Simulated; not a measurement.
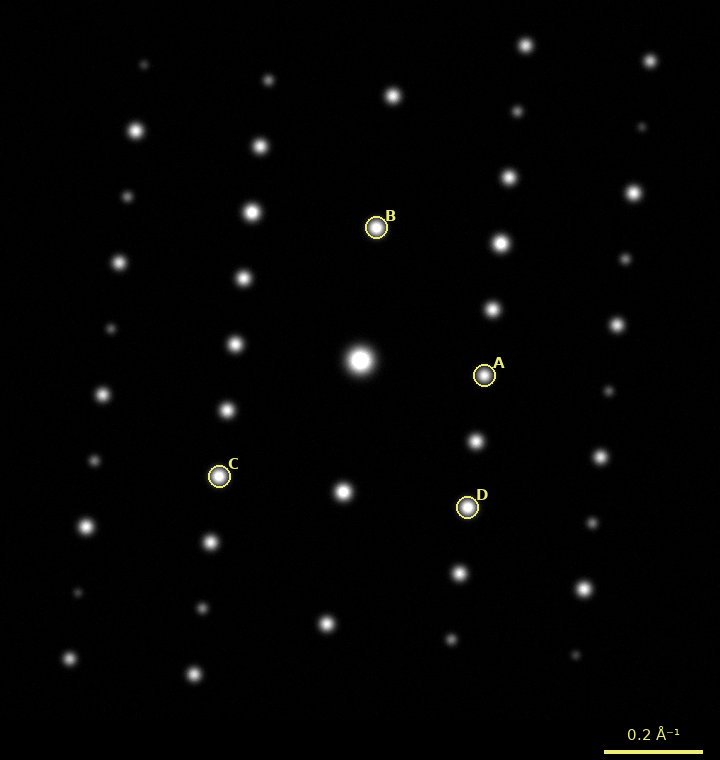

The pattern is a kinematic simulation for 100 kV electrons (no multiple scattering; isotropic B = 0.5 Å²). The zone axis points towards the electron source and the pattern is seen from the source side.

ThS₂, space group Pnma (No. 62), a = 7.32 Å, b = 4.34 Å, c = 8.70 Å. Structure: the geometry relaxed at fixed volume with DFT PBE, scalar-relativistic, plane waves, PAW.

```
Th S
1.0
     7.31970    0.00000    0.00000
     0.00000    4.33725    0.00000
     0.00000    0.00000    8.69861
Th S
4 8
Direct
  0.74893 0.25000 0.61479
  0.24893 0.25000 0.88521
  0.25107 0.75000 0.38521
  0.75107 0.75000 0.11479
  0.63904 0.25000 0.92784
  0.13904 0.25000 0.57216
  0.36096 0.75000 0.07216
  0.86096 0.75000 0.42784
  0.52544 0.25000 0.33644
  0.02544 0.25000 0.16356
  0.47456 0.75000 0.66356
  0.97456 0.75000 0.83644
```

Spot A is indexed 0 -1 1 and spot B 2 0 0.

Give hkl for C, D.

C = −A − B = -2 1 -1 (d = 2.663 Å). D = A − B = -2 -1 1 (d = 2.663 Å).

Find the zone axis.

The cross product of A and B is parallel to [011]; every spot obeys hu + kv + lw = 0.

The PBE fixed-volume relaxation behind this (12 atoms in its input) took 32 s of wall time on 8 threads (processor not recorded). The program was a development build.
